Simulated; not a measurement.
## MnO: single-point calculation (part 1 of 2)

- system: MnO (4 atoms in the cell)
- method: DFT PBE+U, spin-orbit coupling, plane waves, PAW, Ueff = 7 eV on Mn atom 1 d; Ueff = 7 eV on Mn atom 2 d

The structure was built on a prototype by a generator; it need not be a known phase. It belongs to a series of runs on one base structure; here: natural orbitals of the symmetric run, filled by rank. Figures and captions count atoms from 1; the log counts them from 0 in places.

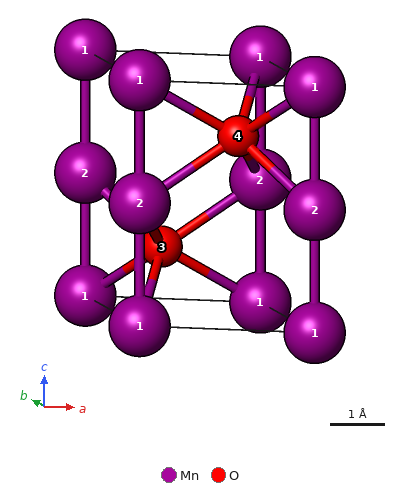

The structure as given in the input (ball-and-stick view of the cell of the calculation, seen slightly off an axis; atoms are numbered from 1 in the order of the input). An atom can appear more than once, as a periodic image. Near neighbours in the periodic cell (some may lie outside the picture): Mn has 2 Mn at 2.32 Å and 6 O at 2.24 Å; O has 6 Mn at 2.24 Å.

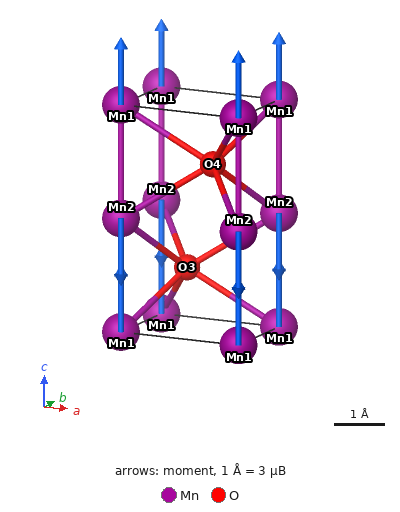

Magnetic moments of the sites as blue arrows (ball-and-stick view of the cell of the calculation, seen slightly off an axis; atoms are numbered from 1 in the order of the input); small moments hardly show. Site moments: Mn1, Mn2 (4.15 μB). They are counted near the atoms and needn't add up to the moment of the cell.

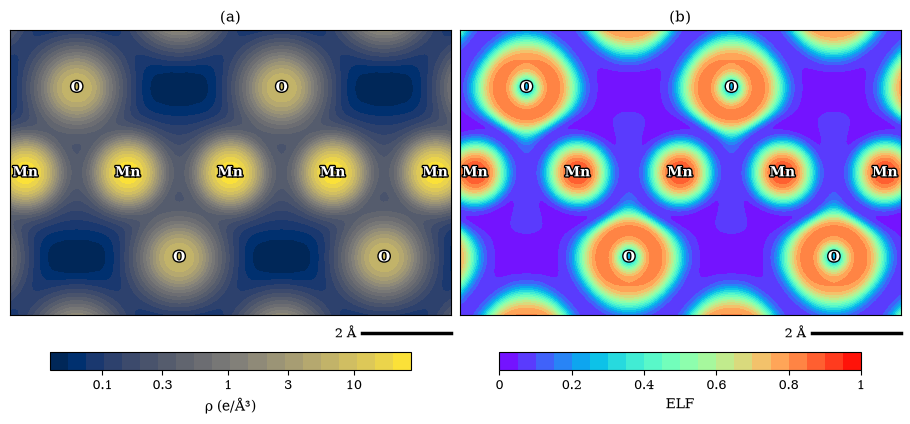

(a) valence charge density (pseudo); (b) electron localisation function on the (110) plane of the calculation cell. The section cuts through Mn and O sites. Mn–O (2.24 Å): ρ at the midpoint is about 0.36 e/Å³; the ELF is about 0.10 at the midpoint. Mn–Mn (2.32 Å): the density is about 0.33 e/Å³ at the midpoint; the ELF is about 0.10 at the midpoint. Away from the nuclei the density in this plane falls to 0.04 e/Å³ at its lowest. The strong features right at Mn lie inside the PAW spheres (semicore, d or f shells) and say nothing about bonding. In a PAW calculation such maps are meaningful between the atoms, not at the nuclei.

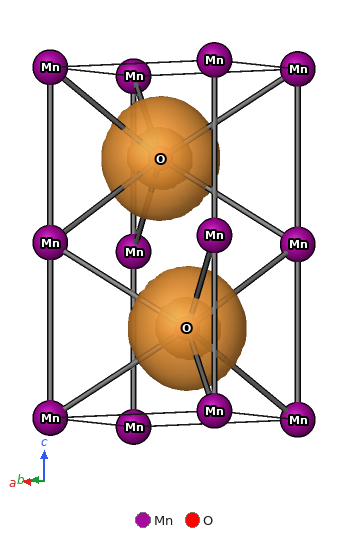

Isosurface of the ELF at 0.75 (orange), seen at an oblique angle. Only the valence region is drawn (cores and ρ < 0.01 e/Å³ removed). Sticks mark near contacts. The outline is the calculation cell. Along the contacts the grid gives the following. Mn–O (2.24 Å): the ELF is about 0.10 at the midpoint. Mn–Mn (2.32 Å): the ELF is about 0.10 at the midpoint.

The input and output of the run follow.

Input file
```yaml
crystal:
  lattice:
    - [3.32880696, 0.0, 0.0]
    - [-1.66440348, 2.88283139, 0.0]
    - [0.0, 0.0, 4.63954194]
  atoms:
    - { symbol: Mn, position: [0.0, 0.0, 0.0], spin: 5.0, spin_axis: [0.0, 0.0, 1.0] }
    - { symbol: Mn, position: [0.0, 0.0, 0.5], spin: 5.0, spin_axis: [0.0, 0.0, -1.0] }
    - { symbol: O, position: [0.3333333333, 0.6666666667, 0.25] }
    - { symbol: O, position: [0.6666666667, 0.3333333333, 0.75] }
basis:
  ecutwfc: 420
  ecutrho_ratio: 4
kpoints:
  mp_grid: { grid: [7, 7, 4] }
hamiltonian:
  xc: pbe
  hubbard:
    sites:
      - { site: 0, l: d, u_eff: 7.0, starting_ns: [{ occupation_matrix: s0 }] }
      - { site: 1, l: d, u_eff: 7.0, starting_ns: [{ occupation_matrix: s1 }] }
    occupation_matrices:
      s0:
        spinor_matrix:
          - [[0.97, 0.0], [0.0, 0.0], [0.0, 0.0], [0.0, 0.0], [0.0, 0.0], [0.0, 0.0], [0.0, 0.0], [0.0, 0.0], [0.0, 0.0], [0.0, 0.0]]
          - [[0.0, 0.0], [0.97, 0.0], [0.0, 0.0], [0.0, 0.0], [0.0, 0.0], [0.0, 0.0], [0.0, 0.0], [0.0, 0.0], [0.0, 0.0], [0.0, 0.0]]
          - [[0.0, 0.0], [0.0, 0.0], [0.97, 0.0], [0.0, 0.0], [0.0, 0.0], [0.0, 0.0], [0.0, 0.0], [0.0, 0.0], [0.0, 0.0], [0.0, 0.0]]
          - [[0.0, 0.0], [0.0, 0.0], [0.0, 0.0], [0.97, 0.0], [0.0, 0.0], [0.0, 0.0], [0.0, 0.0], [0.0, 0.0], [0.0, 0.0], [0.0, 0.0]]
          - [[0.0, 0.0], [0.0, 0.0], [0.0, 0.0], [0.0, 0.0], [0.97, 0.0], [0.0, 0.0], [0.0, 0.0], [0.0, 0.0], [0.0, 0.0], [0.0, 0.0]]
          - [[0.0, 0.0], [0.0, 0.0], [0.0, 0.0], [0.0, 0.0], [0.0, 0.0], [0.02, 0.0], [0.0, 0.0], [0.0, 0.0], [0.0, 0.0], [0.0, 0.0]]
          - [[0.0, 0.0], [0.0, 0.0], [0.0, 0.0], [0.0, 0.0], [0.0, 0.0], [0.0, 0.0], [0.02, 0.0], [0.0, 0.0], [0.0, 0.0], [0.0, 0.0]]
          - [[0.0, 0.0], [0.0, 0.0], [0.0, 0.0], [0.0, 0.0], [0.0, 0.0], [0.0, 0.0], [0.0, 0.0], [0.02, 0.0], [0.0, 0.0], [0.0, 0.0]]
          - [[0.0, 0.0], [0.0, 0.0], [0.0, 0.0], [0.0, 0.0], [0.0, 0.0], [0.0, 0.0], [0.0, 0.0], [0.0, 0.0], [0.02, 0.0], [0.0, 0.0]]
          - [[0.0, 0.0], [0.0, 0.0], [0.0, 0.0], [0.0, 0.0], [0.0, 0.0], [0.0, 0.0], [0.0, 0.0], [0.0, 0.0], [0.0, 0.0], [0.02, 0.0]]
      s1:
        spinor_matrix:
          - [[0.02, 0.0], [0.0, 0.0], [0.0, 0.0], [0.0, 0.0], [0.0, 0.0], [0.0, 0.0], [0.0, 0.0], [0.0, 0.0], [0.0, 0.0], [0.0, 0.0]]
          - [[0.0, 0.0], [0.02, 0.0], [0.0, 0.0], [0.0, 0.0], [0.0, 0.0], [0.0, 0.0], [0.0, 0.0], [0.0, 0.0], [0.0, 0.0], [0.0, 0.0]]
          - [[0.0, 0.0], [0.0, 0.0], [0.02, 0.0], [0.0, 0.0], [0.0, 0.0], [0.0, 0.0], [0.0, 0.0], [0.0, 0.0], [0.0, 0.0], [0.0, 0.0]]
          - [[0.0, 0.0], [0.0, 0.0], [0.0, 0.0], [0.02, 0.0], [0.0, 0.0], [0.0, 0.0], [0.0, 0.0], [0.0, 0.0], [0.0, 0.0], [0.0, 0.0]]
          - [[0.0, 0.0], [0.0, 0.0], [0.0, 0.0], [0.0, 0.0], [0.02, 0.0], [0.0, 0.0], [0.0, 0.0], [0.0, 0.0], [0.0, 0.0], [0.0, 0.0]]
          - [[0.0, 0.0], [0.0, 0.0], [0.0, 0.0], [0.0, 0.0], [0.0, 0.0], [0.97, 0.0], [0.0, 0.0], [0.0, 0.0], [0.0, 0.0], [0.0, 0.0]]
          - [[0.0, 0.0], [0.0, 0.0], [0.0, 0.0], [0.0, 0.0], [0.0, 0.0], [0.0, 0.0], [0.97, 0.0], [0.0, 0.0], [0.0, 0.0], [0.0, 0.0]]
          - [[0.0, 0.0], [0.0, 0.0], [0.0, 0.0], [0.0, 0.0], [0.0, 0.0], [0.0, 0.0], [0.0, 0.0], [0.97, 0.0], [0.0, 0.0], [0.0, 0.0]]
          - [[0.0, 0.0], [0.0, 0.0], [0.0, 0.0], [0.0, 0.0], [0.0, 0.0], [0.0, 0.0], [0.0, 0.0], [0.0, 0.0], [0.97, 0.0], [0.0, 0.0]]
          - [[0.0, 0.0], [0.0, 0.0], [0.0, 0.0], [0.0, 0.0], [0.0, 0.0], [0.0, 0.0], [0.0, 0.0], [0.0, 0.0], [0.0, 0.0], [0.97, 0.0]]
    ns_hold: { iters: 10 }
scf:
  occupations: { method: gaussian, width: 0.05 }
  lower_state_search: "off"
  max_iter: 150
output:
  forces: true
  stress: true
  eigenvalues: true
  populations: true
  hubbard: { sites: [{ site: 0, l: d }, { site: 1, l: d }] }
  write_density: true
  write_potential: true
  elf: true
  volumetric_format: npy
magnetization:
  noncollinear: true
  spin_orbit: true
```

Launch command:
```bash
dft run input.yaml --threads 4 --pin off --max-ram 6144MiB --backend cpu --events-out ev --progress --plain --runs-dir out
```

The program's output
```
Warning: output.stress: scf.convergence.dr2_threshold = 1e-7 eV (the SCF's general default) is looser than the 4e-10 eV advised for a printed stress (1e-10 eV for each atom of the cell: 4). What an SCF threshold leaves in a stress goes as its square root, and in the free energy as the threshold itself, and one threshold admits the most on a small cell: of the crystals measured, under no hybrid functional and no lock of the moments, on runs that ended without the residual-converged pass, on stresses that held no estimate of that error, the worst erred by over 100 MPa in a component at 1e-7 eV an atom and by under 5 at 1e-10. Set scf.convergence.dr2_threshold to 4e-10 eV or tighter. The threshold is an SCF's pass mark: one that does not reach it within its budget of iterations ends unconverged, or closes short of it on a stop that the run arms, and scf.convergence.dr2_threshold's page says what that costs each kind of run
Mn: projections on atomic orbitals take those of the free atom [Ne] 3s2 3p6 3d5 4s2, of charge +0.00 (hamiltonian.pseudopotentials.projection_atoms); the dataset's partial waves leave at most 9.1e-10 of an orbital's norm unspanned inside its sphere
O: projections on atomic orbitals take those of the free atom [He] 2s2 2p4, of charge +0.00 (hamiltonian.pseudopotentials.projection_atoms); the dataset's partial waves leave at most 1.5e-11 of an orbital's norm unspanned inside its sphere
Engine: dft, aarch64-unknown-linux-gnu
Pseudopotentials: kind: paw_fr
Pseudopotential: Mn, paw_fr, valence charge 15, recommended cutoff 420 eV (normal), Mn.paw#standard-fr
Pseudopotential: O, paw_fr, valence charge 6, recommended cutoff 420 eV (normal), O.paw#standard-fr
Functional definition: PBE
  parameter kappa = 0.804
  parameter beta = 0.06672455060314922
  exchange = pbe_x(kappa = kappa, mu = beta*pi^2/3)
  correlation = pbe_c(beta = beta)
Crystal: 4 atoms, lattice volume = 44.523 Å³
Basis set: ecut = 420 eV, 915 PW (Γ), exchange–correlation on 48×48×64 points (8 copies of the dense FFT grid, shifted against one another)
Bands: 52, of which v1, the nominal top of the filled ones, is band 42 counted from 1 (41 counted from 0)
Symmetry: 12 space group operations + 12 with time reversal
Magnetic group: BNS 194.268 (UNI 1498), of the structure as read, at distance tolerance 3.5e-5 Å
k-points: 24 of 196 (time reversal used)
Projection manifold: j_resolved (fully-relativistic pseudo-atomic orbitals)
Non-local potential: Mn, projectors of the file, l = 0: 3, l = 1: 4, l = 2: 6, l = 3: 2
Non-local potential: O, projectors of the file, l = 0: 2, l = 1: 4, l = 2: 2
PAW form: soft (Blöchl's): semilocal exchange-correlation on the pseudo side does not see the compensation charge
PAW one-centre angular grid: Mn, 590 points (default); XC on 64 Gauss nodes
PAW one-centre angular grid: O, 110 points (default); XC on 64 Gauss nodes
Initial density: superposition of atomic densities (chi_scale 0.1, normalization cell, long waves kept (reshape's long-wave potential 0.00 eV rms))
Starting moments: Σ|m| = 10 μB on 2 of 4 sites
Initial wavefunctions: pseudopotential atomic-orbital guess
Functional: x = pbe(κ = 0.804, μ = 0.2195149727645171), c = pbe(β = 0.06672455060314922)
```

Cost: the run behind this (4 atoms in its input) took 30 s of wall time on 4 threads of Arm Neoverse N1, with a peak memory of 0.65 GiB. The host was shared, so the time is rough. The program was a development build.
